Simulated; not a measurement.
# Al/MgO/Ti: conductance against the thickness of the layer, part 3 of 6

Aim: the conductance of Al/MgO/Ti junctions as the barrier thickens. The lower electrode is Al fcc(111), the upper one Ti hcp(0001); the barrier is MgO rock salt(111) (Mg and O faces). In the first transport cell, after relaxation, the nearest pair of electrode and barrier is Al–Mg at 2.94 Å, at a slant, at the lower face and Ti–O at 2.19 Å, at a slant, at the upper one. All share a net of side 2.857 Å, which strains the lower electrode by +0.0 %, the upper one by -2.5 % and the barrier by -4.9 %, against typed lattice constants near PBE's. The first steps treat the bulk electrodes alone.

PBE DFT, plane waves, PAW files (the session's first sound run).

So far. Step 4 (Relaxing the interfaces): The largest force component on a free atom ends at 0.022 eV/Å. At one or more of this run's solves the program warned of density in the dipole ramp over its bound, where dipole, forces and levels can be off.

## 5. The open system: T(E)

This step: PBE DFT, plane waves, PAW files; ballistic transmission by layer matching between semi-infinite leads.

System of this step: Al/MgO/Ti. The cell holds 25 atoms: 8 Al, 3 Mg, 3 O and 11 Ti. Cell: a = 2.857 Å, b = 2.857 Å, c = 64.208 Å, α = 90.0°, β = 90.0°, γ = 120.0°. Regions: left electrode, 8 atoms (8 Al); barrier, 6 atoms (3 Mg and 3 O); right electrode, 11 atoms (11 Ti). Vacuum lies along c.

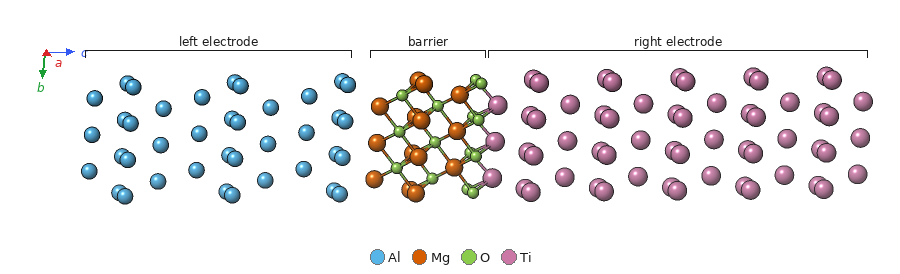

The cell of this step (aluminium blue, magnesium orange, oxygen green, titanium pink). 1×3×1 cells are drawn. Some periodic images of atoms are drawn too.

The relaxed core is set between ideal electrode layers (this cell holds 6 atomic planes between the electrodes; where that differs from the relaxed slab, whole periods were copied in or cut out without a new relaxation), which the solver continues as semi-infinite leads. A wide energy window on a coarse mesh (18×18) shows where the Fermi level lies against the barrier's bands; the projected density of states shows how far the metals' states reach in.

input.yaml

```yaml
crystal:
  lattice:
    - [2.857, 0.0, 0.0]
    - [-1.4285, 2.4742345786, 0.0]
    - [0.0, 0.0, 64.2081363408]
  atoms:
    - { symbol: Al, position: [0.66666667, 0.33333333, 0.1090204513] }
    - { symbol: Al, position: [0.0, 0.0, 0.145269306] }
    - { symbol: Al, position: [0.33333333, 0.66666667, 0.1815181607] }
    - { symbol: Al, position: [0.66666667, 0.33333333, 0.2177670154] }
    - { symbol: Al, position: [0.0, 0.0, 0.2540158701] }
    - { symbol: Al, position: [0.33333333, 0.66666667, 0.2902647248] }
    - { symbol: Al, position: [0.66666667, 0.33333333, 0.3265135795] }
    - { symbol: Al, position: [0.0, 0.0, 0.3629132342] }
    - { symbol: Mg, position: [0.33333333, 0.66666667, 0.4008889616] }
    - { symbol: O, position: [0.66666667, 0.33333333, 0.4208300411] }
    - { symbol: Mg, position: [0.0, 0.0, 0.4401778797] }
    - { symbol: O, position: [0.33333333, 0.66666667, 0.4596723542] }
    - { symbol: Mg, position: [0.66666667, 0.33333333, 0.4790913152] }
    - { symbol: O, position: [0.0, 0.0, 0.4982350614] }
    - { symbol: Ti, position: [0.33333333, 0.66666667, 0.5205697186] }
    - { symbol: Ti, position: [0.0, 0.0, 0.5568588665] }
    - { symbol: Ti, position: [0.33333333, 0.66666667, 0.5939833868] }
    - { symbol: Ti, position: [0.0, 0.0, 0.631107907] }
    - { symbol: Ti, position: [0.33333333, 0.66666667, 0.6682324273] }
    - { symbol: Ti, position: [0.0, 0.0, 0.7053569475] }
    - { symbol: Ti, position: [0.33333333, 0.66666667, 0.7424814677] }
    - { symbol: Ti, position: [0.0, 0.0, 0.779605988] }
    - { symbol: Ti, position: [0.33333333, 0.66666667, 0.8167305082] }
    - { symbol: Ti, position: [0.0, 0.0, 0.8538550285] }
    - { symbol: Ti, position: [0.33333333, 0.66666667, 0.8909795487] }
kpoints:
  mp_grid: { grid: [12, 12, 1] }
scf:
  occupations: { method: fermi_dirac, width: 0.1 }
  max_iter: 150
hamiltonian:
  xc: pbe
output:
  transmission:
    kmesh: [18, 18]
    e_range: [-2.5, 2.5]
    de: 0.1
    leads: [[3, 4], [19, 21]]
  dos: { projected: true, e_range: [-6, 5], de: 0.05 }
  write_potential: true
  write_density: true
  volumetric_format: npy
  elf: true
```

Launch:

```sh
$ dft run input.yaml --threads 4 --pin off --max-ram 12288MiB --backend cpu --events-out ev --progress --plain --runs-dir out
```

Numbers of over 12 decimals in the logs are rounded to 6 here.

Log:

```text
[...]
Crystal: 25 atoms, lattice volume = 453.880 Å³
Basis set: ecut = 420 eV, 8915 PW (Γ)
Bands: 127, of which v1, the nominal top of the filled ones, is band 102 counted from 1 (101 counted from 0)
Symmetry: 6 space group operations
[...]
k-points: 19 of 144 (time reversal used)
[...]
SCF iter   1: F=—  HF=-39276.708396 eV  |F-HF|=—  |Δ(HF+E_count)|=         —  Δρ=9.21e-3  dr2=5.58e1  ethr=1.77e-3  ⟨swp⟩=9.9  Hψ=11288  notcnv=0
[...]
SCF iter  10: F=-39276.558837 eV  HF=-39276.558837 eV  |F-HF|=9.53e-9  |Δ(HF+E_count)|=   1.45e-8  Δρ=1.26e-6  dr2=1.40e-8  ethr=4.90e-11  ⟨swp⟩=2.2  Hψ=4416  notcnv=0
SCF 1 converged in 10 iterations: F = -39276.558837 eV  dr2 = 1.40e-8
[...]
transmission: 168 of 1665 steps passed
transmission: 340 of 1665 steps passed
[...]
transmission: 1665 of 1665 steps passed
WARN: The output density's exchange-correlation potential varies sharply where the density is thin. Do not read a vacuum level from v_tot or v_xc, or from such a field of the output density. On a cell that repeats whose density bears no net charge and no dipole along the vacuum's axis use v_es (v_loc + v_h of the components); under efield.dipole_correction with no amplitude use v_es + v_field, which holds any externa [...]
SCF converged after 10 iterations
Free energy (F): -39276.558837 eV
[...]
Internal energy: -39275.965769 eV  (E = F + TS)
E sigma→0 (E₀):  -39276.262303 eV
Entropy (-TS):   -0.593067 eV (-23.723 meV/atom)
Fermi energy:    8.700252 eV
[...]
--- Band table (eV; the first three rows and the last of 19) ---
  k-point 0: bands = [... 98 lower, 9.0615, 9.1095, 9.2334, 9.3031, 9.5130, 9.5130, 9.5144, 9.5144, ... 21 higher]
  k-point 1: bands = [... 98 lower, 9.0870, 9.1227, 9.1451, 9.1556, 9.3589, 9.3699, 9.4371, 9.4504, ... 21 higher]
  k-point 2: bands = [... 98 lower, 8.7987, 8.8634, 8.9175, 9.0186, 9.0574, 9.1907, 9.2747, 9.3792, ... 21 higher]
  k-point 18: bands = [... 98 lower, 7.5956, 7.6006, 7.6365, 7.6400, 8.0667, 8.1126, 8.1355, 8.3124, ... 21 higher]
--- Transmission ---
  basis      : 61 plane waves across, 45 finite elements along
  points     : 37, standing for a mesh of 18 x 18
  energies   : 51 from -2.500000 to 2.500000 eV about the Fermi level, 0.100000 eV apart; the leads are filled to 0.000000 eV, and channels, transmission and decay are at 0.000000 eV
  crystal 0  : Al1, at the sites [3, 4], period 2.3275 Å, over 18.62 Å; its Hamiltonian steps by up to 11.5 meV
    offset         : up to 0.0000 Å between an atom of the period and one for which it stands
    channels       : 1.373457e0 a spin
    conductance    : none, the energies end too early or step too widely for 300 K: set another output.transmission.e_range or a lower de, or, where they end at an eighth of basis.ecutwfc, a higher one
    slowest decay  : 0.1006 /Å at (0.3333, 0.3333)
  crystal 1  : Ti2, at the sites [19, 21], period 4.7674 Å, over 23.84 Å; its Hamiltonian steps by up to 6.8 meV
[...]
channels       : 5.740741e-1 a spin
[...]
slowest decay  : 0.0258 /Å at (0.3889, 0.1667)
  junction   : crystal 0 to crystal 1, 15.84 to 42.41 Å
    transmission   : 7.720330e-4 a spin
[...]
```

It took 93 s on 4 threads of Arm Neoverse V2, shared host; peak memory 2.2 GiB.

The column dr2 measures how far the density is from self-consistency, as an energy; F and HF (Harris–Foulkes) agree once it is small.

This step gave:

```
free energy                                         : -39276.5588 eV
Fermi energy                                        : 8.700 eV
level to which the leads are filled                 : 0 eV from the Fermi level
transmission at the Fermi level (a spin, zone mean) : 7.72e-4
channels of the lower lead                          : 1.373
channels of the upper lead                          : 0.5741
potential step in the lower lead                    : 11.5 meV
potential step in the upper lead                    : 6.8 meV
```

One spin. Transmission, zone mean against energy, zero at the Fermi level:

```
energy (eV)  transmission, zone mean
      -2.50                   1.5e-4
      -2.20                   1.0e-4
      -1.90                   7.6e-5
      -1.60                   2.1e-4
      -1.30                   1.2e-4
      -1.00                   1.0e-4
      -0.70                   2.2e-4
      -0.40                   2.7e-4
      -0.10                   8.0e-4
       0.00                   7.7e-4
       0.10                   6.2e-4
       0.40                   9.7e-4
       0.70                  0.00143
       1.00                  0.00296
       1.30                   5.2e-4
       1.60                   7.5e-4
       1.90                  0.00503
       2.20                   0.0258
       2.50                   0.0541
```

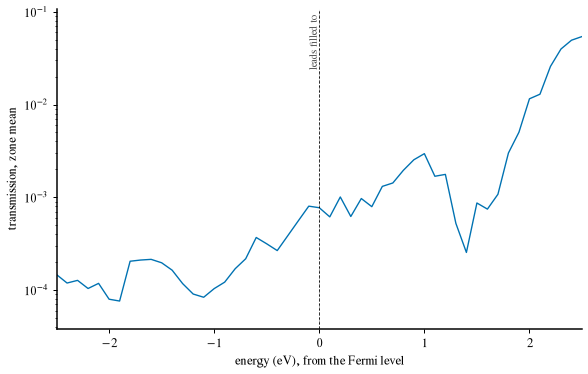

Transmission, zone mean against energy.

One spin. The open channels, zone mean by energy, zero at the Fermi level:

```
energy (eV)  lower lead  upper lead
      -2.50        1.18       0.833
      -2.20        1.12       0.806
      -1.90        1.05       0.769
      -1.60        1.12       0.571
      -1.30        1.13       0.627
      -1.00        1.23        1.05
      -0.70        1.24        1.34
      -0.40        1.26       0.657
      -0.10        1.32       0.556
       0.00        1.37       0.574
       0.10        1.37       0.759
       0.40        1.43        1.23
       0.70        1.48        1.10
       1.00        1.60       0.932
       1.30        1.54        1.07
       1.60        1.69        1.20
       1.90        1.67        1.24
       2.20        1.71        1.13
       2.50        1.73        1.11
```

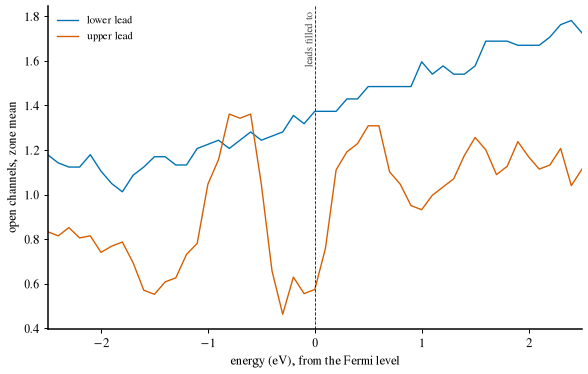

Open channels, zone mean, plotted against energy.

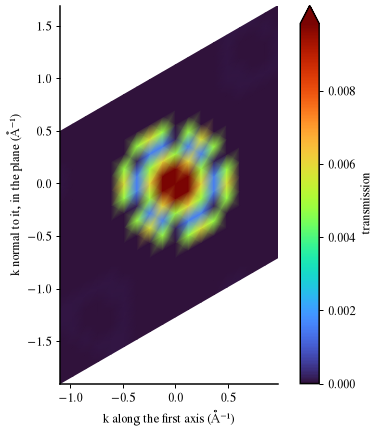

Transmission over k1 and k2. At 0.0000 eV from the Fermi level.

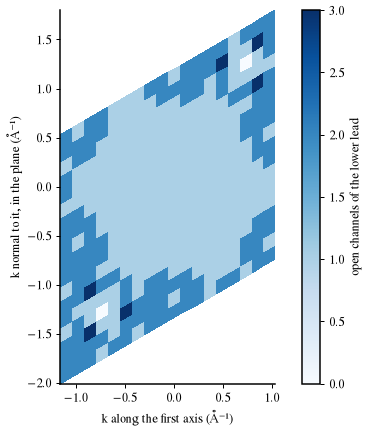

Open channels of the lower lead over k1 and k2. At 0.0000 eV from the Fermi level.

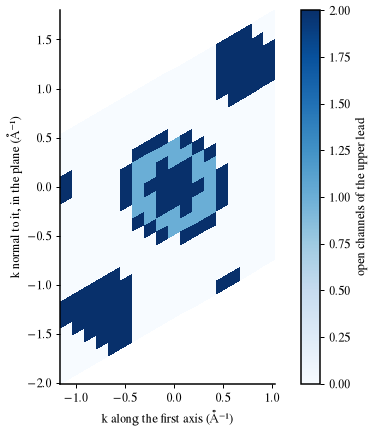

Open channels of the upper lead over k1 and k2. At 0.0000 eV from the Fermi level.

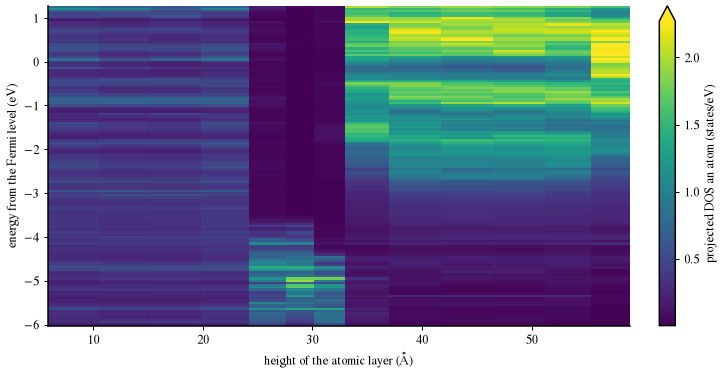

Projected DOS an atom over height of the atomic layer and energy from the Fermi level. Layers: Al Al Al Al Al Al Al Al Mg O Mg O Mg O Ti Ti Ti Ti Ti Ti Ti Ti Ti Ti Ti; projections on atoms miss part of the total, and the computed bands can run out at the top of the range; a column is the mean of 2 neighbouring layers, the last of those left over.

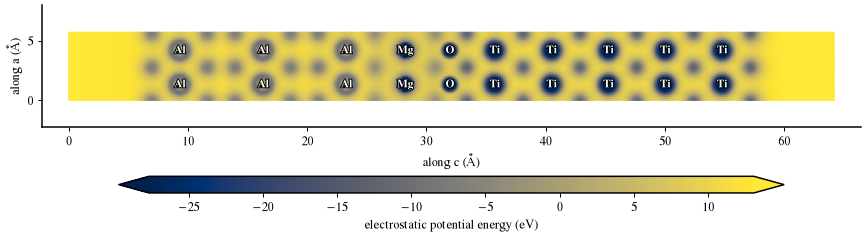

Electrostatic potential energy in the ca plane at fractional y = 0.000, with atoms of Al and Mg and O and Ti within 0.2 Å of it. With pseudopotentials it is smooth inside the atoms' cores, unlike the true potential. The map starts off the cell's origin, so that atoms lie inside it.

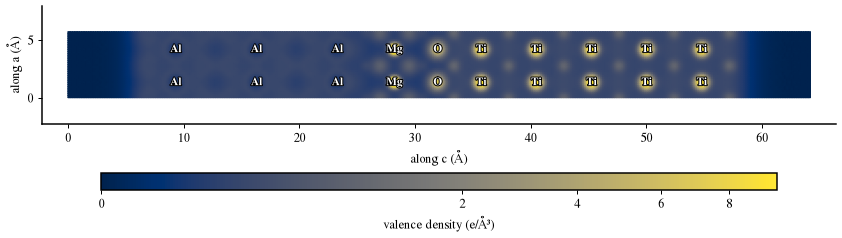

Valence density in the ca plane at fractional y = 0.000, with atoms of Al and Mg and O and Ti within 0.2 Å of it. It is the smooth field of the valence electrons, not physical close to the nuclei. The map starts off the cell's origin, so that atoms lie inside it. The colour scale is stretched toward low values.

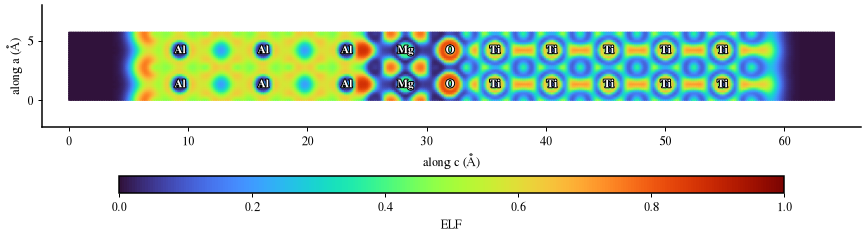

ELF in the ca plane at fractional y = 0.000, with atoms of Al and Mg and O and Ti within 0.2 Å of it. It is the smooth field of the valence electrons, not physical close to the nuclei. The map starts off the cell's origin, so that atoms lie inside it.

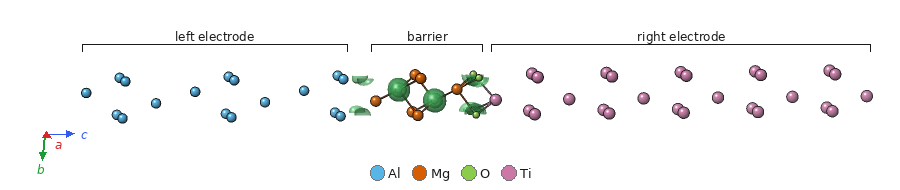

Surface of ELF = 0.8.

At the Fermi level the transmission is 7.7e-4, as a zone mean for one spin on this coarse mesh. At the Fermi level the layers of this cell's barrier hold from 8.0e-4 to 0.065 states an eV and atom. In the worse lead the potential repeats within 12 meV, which the program lets pass.

[end of part 3 of 6]

[Logs are printed without paths, hosts, clocks, repeated set-up lines and the standing remarks that a program may print on its own settings, such as how far it seeks lower states.]

[Hosts, paths, dates, database ids (printed as entryN), source tags and the programs' standing remarks are cut or masked in the printed files.]
